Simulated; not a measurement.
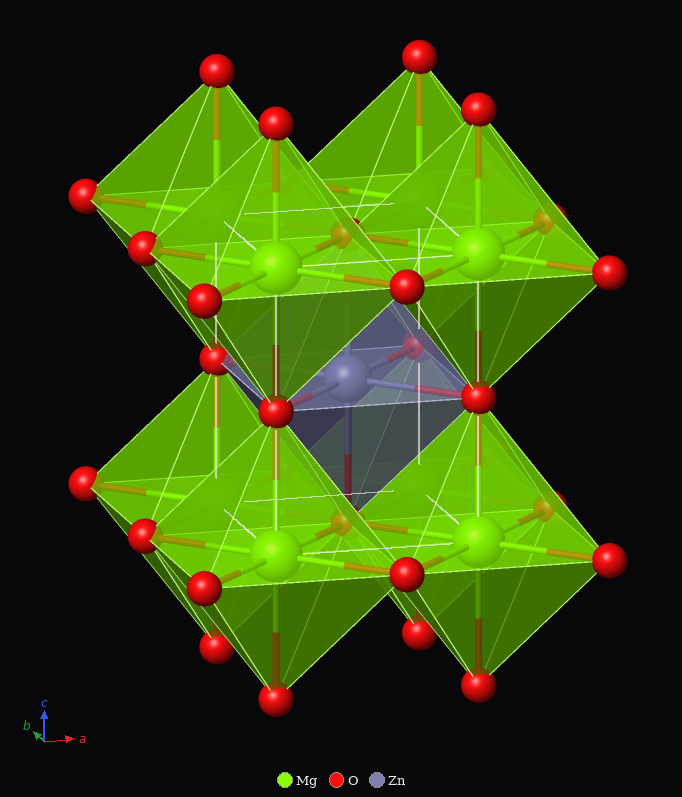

The crystal in a polyhedral representation, seen slightly off an axis. Lines trace the edges of the conventional unit cell. Some atoms of the next cells are drawn as well.

MgZnO₂, space group Pmmm (No. 47), a = 2.999 Å, b = 3.130 Å, c = 4.234 Å, α = 90.00°, β = 90.00°, γ = 90.00°. Starting structure: a structure type filled with these elements by a generator (whether the compound takes this form wasn't checked). The cell was then strained or its atoms displaced on purpose. It was the input of a calculation with the program.

This one geometry was computed with an electronic-structure code (DFT, plane waves, PAW) at three levels of theory: r2SCAN, PBE and HSE06. It was relaxed with r2SCAN and then strained.

### Which level gives the highest pressure at this volume, and what does that say about its equilibrium volume?

Highest: PBE (-0.4 GPa), which points to the largest equilibrium volume. Lowest, with the smallest volume: r2SCAN (-6.9 GPa) and HSE06 (-6.6 GPa). Levels within 0.5 GPa of each other can't be told apart.

### How does the band gap change with the level of theory?

PBE: a gap of 1.36 eV, indirect; r2SCAN: a gap of 2.02 eV, indirect; HSE06: a gap of 3.13 eV, indirect.

### Collect the results in a table.

| level | cutoff (eV) | k-mesh of the run's cell | gap (eV) | pressure (GPa) |
| --- | --- | --- | --- | --- |
| r2SCAN | 500 | 8×8×6 | 2.02 | -6.9 |
| PBE | 420 | 8×8×6 | 1.36 | -0.4 |
| HSE06 | 420 | 6×6×4 | 3.13 | -6.6 |

Gaps are taken on the k-mesh, the band path or extra points of each run.

Wall time of the runs with 4 atoms in the input: PBE single point, 1.4 s; r2SCAN single point, 3.4 s; HSE06 single point, 28 s. They ran on 4 threads of Arm Neoverse V2. Launch command: `dft run input.yaml --threads 4 --pin off --max-ram 3686MiB --backend cpu --events-out ev --progress --plain --runs-dir out`. This isn't a like-for-like benchmark. The hosts were shared, and the program was a development build.
